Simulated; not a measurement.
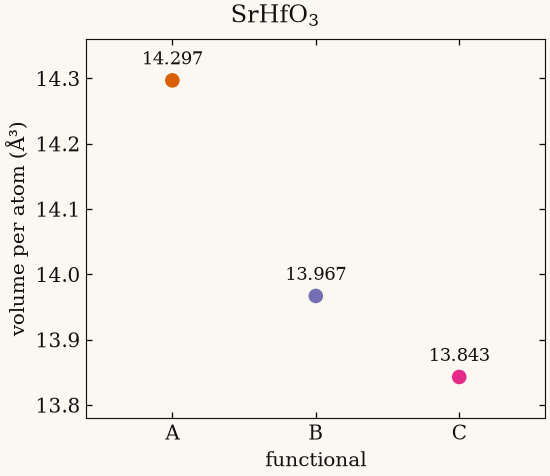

The figure shows the volume per atom by functional for SrHfO₃. The labels are replaced by letters. In alphabetical order the cases are: PBE; PBEsol; r2SCAN.

Calculation: relaxed lattice of one prototype by several density functionals, zero stress, symmetry kept, spin-unpolarised plane waves.

prototype cubic perovskite B host; atoms in cell 5; periodic directions 3.

> Which letter stands for which functional?

A: PBE (14.3 Å³); B: r2SCAN (14.0 Å³); C: PBEsol (13.8 Å³).

Cost: 3 timed runs behind this (inputs of 5 atoms) took 6.1 to 9.7 s of wall time each, on 2 threads of AMD EPYC 7R13 (Zen 3). The machines were shared, so the times are rough. The program was a development build.
